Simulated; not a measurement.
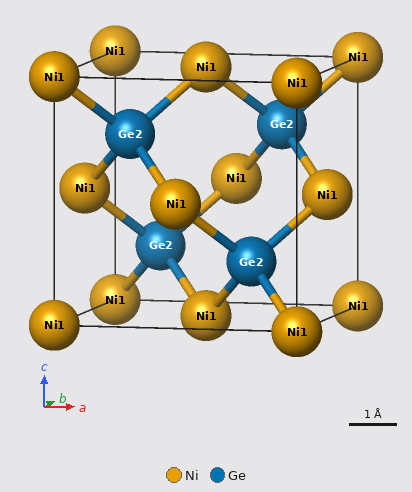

Figure 1. The input geometry (ball-and-stick view of the cell 4 times as large as that of the calculation, set on its symmetry axes, seen slightly off an axis; atoms are numbered from 1 in the order of the input). Near neighbours in the crystal (not all of them lie inside the picture): Ni has 4 Ge at 2.31 Å; Ge has 4 Ni at 2.31 Å.

## NiGe: geometry relaxation

System: NiGe (F-43m, 2 atoms in the cell).
Method: DFT PBE, scalar-relativistic, plane waves, PAW, no spin polarisation.

The structure was built on a prototype by a generator; it need not be a known phase. Figures and captions count atoms from 1; the log counts them from 0 in places.

The input
```yaml
crystal:
  lattice:
    - [0.0, 2.6631066089, 2.6631066089]
    - [2.6631066089, 0.0, 2.6631066089]
    - [2.6631066089, 2.6631066089, 0.0]
  atoms:
    - { symbol: Ni, position: [0.0, 0.0, 0.0] }
    - { symbol: Ge, position: [0.25, 0.25, 0.25] }
basis:
  ecutwfc: 420
kpoints:
  mp_grid: { grid: [14, 14, 14] }
hamiltonian:
  xc: pbe
scf:
  occupations: { method: gaussian, width: 0.1 }
output:
  forces: true
  stress: true
  eigenvalues: true
  write_density: true
  write_potential: true
  elf: true
  volumetric_format: npy
relax:
  adjacent_minimum: "off"
  f_tol: 0.01
  max_steps: 80
  cell: { stress_tol: 0.05 }
```

Run as:
```bash
dft run input.yaml --threads 1 --pin off --max-ram 2560MiB --backend cpu --events-out ev --progress --plain --runs-dir out
```

Output
```
Engine: dft, x86_64-unknown-linux-gnu
Pseudopotentials: kind: paw
Pseudopotential: Ni, paw, valence charge 18, recommended cutoff 420 eV (normal), Ni.paw
Pseudopotential: Ge, paw, valence charge 14, recommended cutoff 420 eV (normal), Ge.paw
Functional definition: PBE
  parameter kappa = 0.804
  parameter beta = 0.06672455060314922
  exchange = pbe_x(kappa = kappa, mu = beta*pi^2/3)
  correlation = pbe_c(beta = beta)
Crystal: 2 atoms, lattice volume = 37.774 Å³
Basis set: ecut = 420 eV, 725 PW (Γ), exchange–correlation on 54×54×54 points (8 copies of the dense FFT grid, shifted against one another)
Bands: 20, of which v1, the nominal top of the filled ones, is band 16 counted from 1 (15 counted from 0)
Symmetry: 24 space group operations
Space group: F-43m (ITA 216), of the structure as read, at distance tolerance 3.4e-5 Å
k-points: 104 of 2744 (time reversal used)
Non-local potential: Ni, projectors of the file, l = 0: 3, l = 1: 2, l = 2: 3, l = 3: 1
Non-local potential: Ge, projectors of the file, l = 0: 2, l = 1: 2, l = 2: 3, l = 3: 1
PAW form: soft (Blöchl's): semilocal exchange-correlation on the pseudo side does not see the compensation charge
PAW one-centre angular grid: Ni, 590 points (default); XC on 64 Gauss nodes
PAW one-centre angular grid: Ge, 590 points (default); XC on 64 Gauss nodes
Initial density: superposition of atomic densities (neutral atoms: chi_scale 0, normalization atom), corrected by the library's trained network
Initial wavefunctions: pseudopotential atomic-orbital guess
Functional: x = pbe(κ = 0.804, μ = 0.2195149727645171), c = pbe(β = 0.06672455060314922)
SCF iter   1: F=—  HF=-10134.161685 eV  |F-HF|=—  |Δ(HF+E_count)|=         —  Δρ=3.00e-3  dr2=1.95e-3  ethr=1.77e-3  ⟨swp⟩=5.6  Hψ=8357  notcnv=0
preconditioner: auto → LDOS  [metal: Δε(μ)=0.085 eV  Ē_g=16.514 eV  σ=0.100 eV  W_gap=0.43  n_scr=14 (ndim 8)  ℏωp=29.6 eV  f_vac=0.031  D(μ)=1.02/eV (n_scr^D=8)  β→1.0]
SCF iter   2: F=—  HF=-10134.162486 eV  |F-HF|=—  |Δ(HF+E_count)|=   8.02e-4  Δρ=4.38e-3  dr2=4.40e-3  ethr=6.10e-6  ⟨swp⟩=2.0  Hψ=4591  notcnv=0
SCF iter   3: F=—  HF=-10134.162065 eV  |F-HF|=—  |Δ(HF+E_count)|=   4.22e-4  Δρ=1.82e-3  dr2=8.00e-4  ethr=6.10e-6  ⟨swp⟩=2.6  Hψ=3690  notcnv=0
SCF iter   4: F=—  HF=-10134.161979 eV  |F-HF|=—  |Δ(HF+E_count)|=   8.55e-5  Δρ=3.09e-4  dr2=2.09e-5  ethr=2.50e-6  ⟨swp⟩=1.1  Hψ=2063  notcnv=0
SCF iter   5: F=—  HF=-10134.161975 eV  |F-HF|=—  |Δ(HF+E_count)|=   4.34e-6  Δρ=2.18e-5  dr2=1.23e-7  ethr=6.53e-8  ⟨swp⟩=2.0  Hψ=3246  notcnv=0
SCF iter   6: F=-10134.161975 eV  HF=-10134.161975 eV  |F-HF|=4.57e-8  |Δ(HF+E_count)|=   6.18e-8  Δρ=1.57e-5  dr2=6.65e-8  ethr=3.13e-10  ⟨swp⟩=9.2  Hψ=14233  notcnv=0
SCF 1 converged in 6 iterations: F = -10134.161975 eV  dr2 = 6.65e-8
  greatest PAW one-centre occupation: 1.001 electrons in one spin orbital (limit 2), on the Ni atom at site 0 (counted from 0), in its partial waves of l = 1
relax step   1: F+E_penalty+E_count = -10134.16197482 eV  Δ(F+E_penalty+E_count) = +0.000e0 eV  max|allowed force component| = 7.900e-17 eV/Å  Δτ_max = 0.0000 Å  P = +0.048 GPa  Ω = 37.774 Å³  (6 SCF iters, dr2 threshold 1.00e-7 eV, accepted)
Initial density: handed on by an earlier stage of this run
Initial wavefunctions: pseudopotential atomic-orbital guess (no wavefunctions were taken with the density)
iter 1 solved again at ethr=1.67e-7 eV; its pass at ethr=3.10e-3 eV (dr2=5.34e-5 eV) is discarded
SCF iter   1: F=—  HF=-10134.161975 eV  |F-HF|=—  |Δ(HF+E_count)|=         —  Δρ=1.63e-5  dr2=7.10e-8  ethr=1.67e-7  ⟨swp⟩=3.0  Hψ=14045  notcnv=0
preconditioner: auto → LDOS  [metal: Δε(μ)=0.085 eV  Ē_g=16.525 eV  σ=0.100 eV  W_gap=0.43  n_scr=14 (ndim 8)  ℏωp=29.6 eV  f_vac=0.028  D(μ)=1.02/eV (n_scr^D=8)  β→1.0]
SCF iter   2: F=—  HF=-10134.161975 eV  |F-HF|=—  |Δ(HF+E_count)|=   1.97e-7  Δρ=3.12e-5  dr2=2.30e-7  ethr=2.22e-10  ⟨swp⟩=2.0  Hψ=3736  notcnv=0
SCF iter   3: F=—  HF=-10134.161975 eV  |F-HF|=—  |Δ(HF+E_count)|=   2.41e-8  Δρ=7.07e-6  dr2=1.21e-8  ethr=2.22e-10  ⟨swp⟩=2.0  Hψ=3440  notcnv=0
SCF iter   4: F=-10134.161975 eV  HF=-10134.161975 eV  |F-HF|=1.64e-11  |Δ(HF+E_count)|=   1.07e-9  Δρ=2.06e-7  dr2=1.40e-11  ethr=1.00e-12  ⟨swp⟩=5.0  Hψ=11345  notcnv=0
SCF 2 converged in 4 iterations: F = -10134.161975 eV  dr2 = 1.40e-11
relax step   2: F+E_penalty+E_count = -10134.16197487 eV  Δ(F+E_penalty+E_count) = -4.905e-8 eV  max|allowed force component| = 7.888e-17 eV/Å  Δτ_max = 0.0000 Å  P = +0.047 GPa  Ω = 37.774 Å³  stress off target by 4.69e-2 GPa  SCF on the basis re-selected at this cell (its energy is not comparable with the rows above)  (4 SCF iters)
```

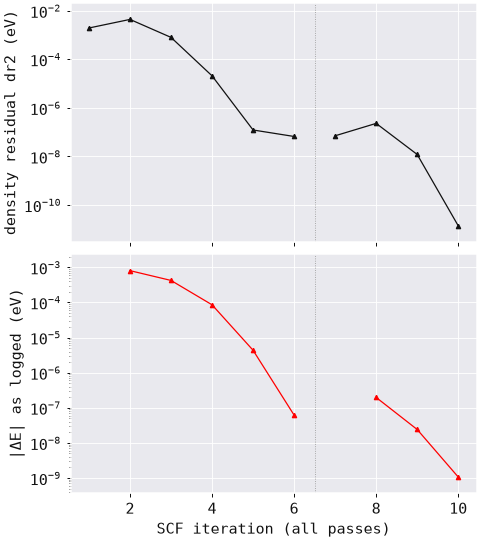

Figure 2. Convergence of the self-consistent field: density residual dr2 and size of the energy change against the SCF iteration. The dotted lines part the SCF passes of the relaxation: geometry steps, rejected trials and re-solves on a re-selected basis. The passes take 6 and 4 iterations.

```
basis re-selected at this cell: Δ(F+E_penalty+E_count) = -4.905e-8 eV, ΔP = -0.001 GPa vs the last step (what re-selecting the basis moved, of the pressure what is left beyond the Pulay correction that the steps carried, after the strain that the cell walked since its last selection, with what the two solves' SCF thresholds leave and, on support functions, any second-order correction that the steps lacked; it is no measure of the basis error at this ecutwfc). This SCF's stress stands 4.69e-2 GPa from its target on what of the cell is left free (relax.cell.stress_tol is 5.00e-2 GPa) and its largest allowed force component is 7.89e-17 eV/Å (relax.f_tol is 1.00e-2 eV/Å): within both
SCF converged after 4 iterations
Free energy (F): -10134.161975 eV
Harris-Foulkes:  -10134.161975 eV  (|F-HF|=1.64e-11)
Internal energy: -10134.156879 eV  (E = F + TS)
E sigma→0 (E₀):  -10134.159427 eV
Entropy (-TS):   -0.005096 eV (-2.548 meV/atom)
Fermi energy:    9.487967 eV
--- Per-component energies (eV) ---
  E_band       = -567.908264
  E_kinetic    = 394.797654
  E_local      = -7006.327275  (includes V_loc(G=0)·N_el)
  E_nonlocal   = 1056.755560
  E_hartree    = 3001.219123
  E_xc         = -159.144813
  E_vxc        = -172.202079  (∫ρ·V_xc dr)
  E_paw        = -3652.308154  (= ΣΔE_a)
  E_vpaw       = -843.371292  (= ΣTr[D̂ρ^β])
  E_aug_tail   = 0.000658  (compensation charges beyond the density's cutoff)
  E_ewald      = -3769.149633
  E_smearing   = -0.005096  (= −TS)
  E_closure    = 0.000000  (closes the sum)
  Σ components = -10134.161975   (vs F -10134.161975, Δ=0.00e0)
--- Forces (eV/Å), atoms counted from 1 ---
  atom   1  Ni     0.00000000     0.00000000    -0.00000000
  atom   2  Ge    -0.00000000     0.00000000    -0.00000000
  max |Σ_I F_I| component: 1.57e-16 eV/Å
--- Stress (GPa, compression-positive) ---
        0.046939       0.000000       0.000000
       -0.000000       0.046939      -0.000000
        0.000000      -0.000000       0.046939
  P = ⅓ Tr σ = 0.0469 GPa (0.469 kbar)
--- Band table (eV; the first three rows and the last of 104) ---
  k-point 0: bands = ["-93.6088", "-54.0258", "-54.0258", "-54.0258", "-14.7209", "-14.7209", "-14.7209", "-14.6948", "-14.6948", "-0.9889", "6.8130", "6.8130", "6.8130", "7.8201", "7.8201", "14.5004", "14.5004", "14.5004", "16.2273", "17.2942"]
  k-point 1: bands = ["-93.6088", "-54.0259", "-54.0258", "-54.0258", "-14.7209", "-14.7206", "-14.7206", "-14.6948", "-14.6948", "-0.9214", "6.7732", "6.8266", "6.8266", "7.8154", "7.8154", "13.6552", "14.3325", "14.3325", "16.4987", "17.5010"]
  k-point 2: bands = ["-93.6088", "-54.0260", "-54.0258", "-54.0258", "-14.7209", "-14.7199", "-14.7199", "-14.6946", "-14.6946", "-0.7223", "6.6552", "6.8631", "6.8631", "7.8055", "7.8055", "12.2428", "13.9504", "13.9504", "16.4778", "17.9434"]
  k-point 103: bands = ["-93.6086", "-54.0266", "-54.0264", "-54.0262", "-14.7215", "-14.7174", "-14.7103", "-14.6966", "-14.6900", "1.7984", "6.0413", "6.6292", "7.4395", "7.8130", "8.1252", "8.2482", "8.7052", "9.7076", "17.3729", "18.3624"]
--- Relaxed structure (1 steps of the walk, 1 accepted, 1 SCFs on fresh bases) ---
  F+E_penalty+E_count = -10134.16197487 eV   max|allowed force component| = 7.888e-17 eV/Å   (the final SCF, on the basis selected at the relaxed cell)
  cell:  # Å, volume = 37.7742 Å³
    - [0.0, 2.6631066089, 2.6631066089]
    - [2.6631066089, 0.0, 2.6631066089]
    - [2.6631066089, 2.6631066089, 0.0]
  atoms:
    - { symbol: Ni, position: [0.0, 0.0, 0.0] }
    - { symbol: Ge, position: [0.24999999999999997, 0.24999999999999997, 0.24999999999999997] }
```

Trajectory as extended XYZ (Å, eV, eV/Å), 2 frames, from step=1 to step=2
```
2
Lattice="0.0000 2.6631 2.6631 2.6631 0.0000 2.6631 2.6631 2.6631 0.0000" Properties=species:S:1:pos:R:3:forces:R:3 step=1 energy=-10134.16198 pressure_GPa=0.05
Ni    0.0000    0.0000    0.0000    0.0000   0.0000   0.0000
Ge    1.3316    1.3316    1.3316    0.0000   0.0000   0.0000
2
Lattice="0.0000 2.6631 2.6631 2.6631 0.0000 2.6631 2.6631 2.6631 0.0000" Properties=species:S:1:pos:R:3:forces:R:3 step=2 energy=-10134.16198 pressure_GPa=0.05
Ni    0.0000    0.0000    0.0000    0.0000   0.0000   0.0000
Ge    1.3316    1.3316    1.3316    0.0000   0.0000   0.0000
```

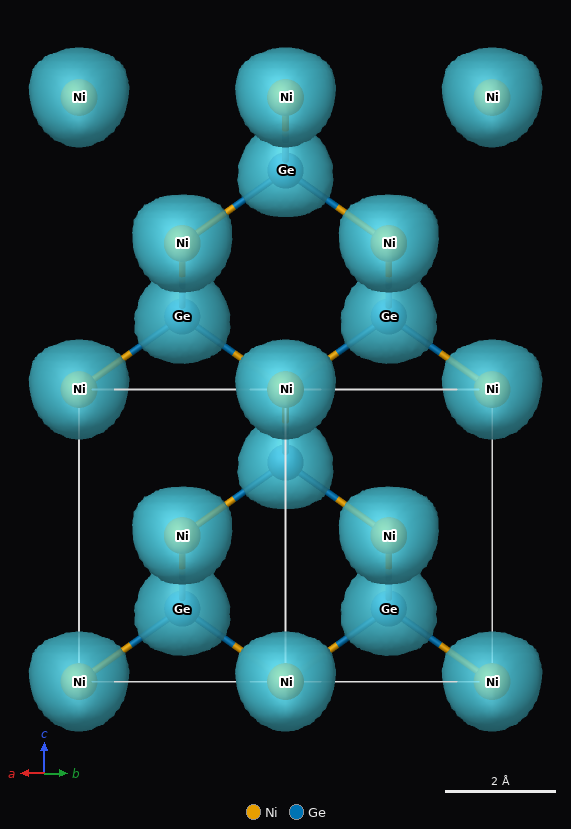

Figure 3. Isosurface of the valence electron density at 0.6 e/Å³ (cyan), seen along [110]. Sticks mark near contacts. The outline is the cell set on symmetry axes. At this value the density breaks into separate islands; it holds about 80 % of the electrons treated as valence (semicore included). It is pinched off along the Ni–Ge (2.31 Å) contacts. On the grid the lowest density along these lines, outside the cores, is 0.51 e/Å³ (Ni–Ge, 2.31 Å). The fields are those of the smooth PAW valence density.

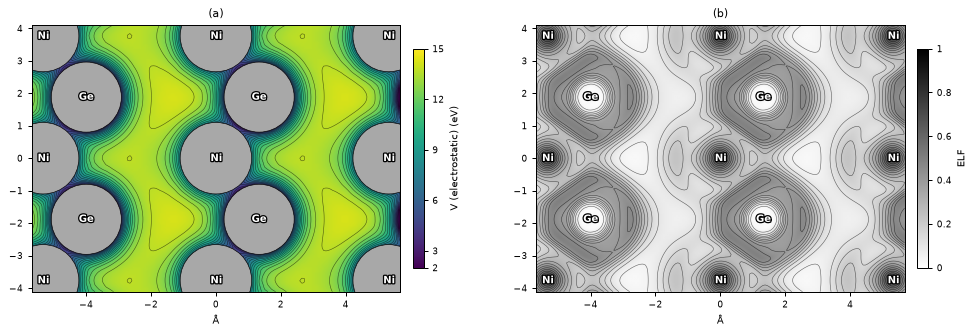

Figure 4. (a) electrostatic potential (local pseudopotential plus Hartree) felt by an electron; (b) ELF on the (110) plane of the conventional cell. Grey discs, where drawn, cover atomic cores. Atoms in the plane: Ni and Ge. Ni–Ge (2.31 Å): the ELF is about 0.45 at the midpoint, as expected for nearly free electrons, as in a simple metal. The strong features right at Ni lie inside the PAW spheres (semicore, d or f shells) and say nothing about bonding. Outside the cores the potential energy rises away from the atoms and is highest about 2.3 Å from the nearest atoms; outside the discs it spans about 11 eV, and its zero is arbitrary.

Summary

```tsv
quantity	value
outcome	converged
space group (tolerance 0.01 Å)	F-43m (216)
electrons treated	32
free energy	−10134.1620 eV
Fermi energy	9.488 eV
gap on the k-point mesh	none (metallic)
pressure	0.05 GPa
final volume	37.77 Å³
largest force (length of the vector) at the end	under 0.001 eV/Å
final cell	a = 3.766 Å, b = 3.766 Å, c = 3.766 Å, α = 60.00°, β = 60.00°, γ = 60.00°
hardware	1 thread of AMD EPYC (Zen 5), 32 GiB of memory available, shared host
wall time	5.7 s
peak memory	0.47 GiB
```

The run has no spin polarisation, so a magnetic state may lie lower.
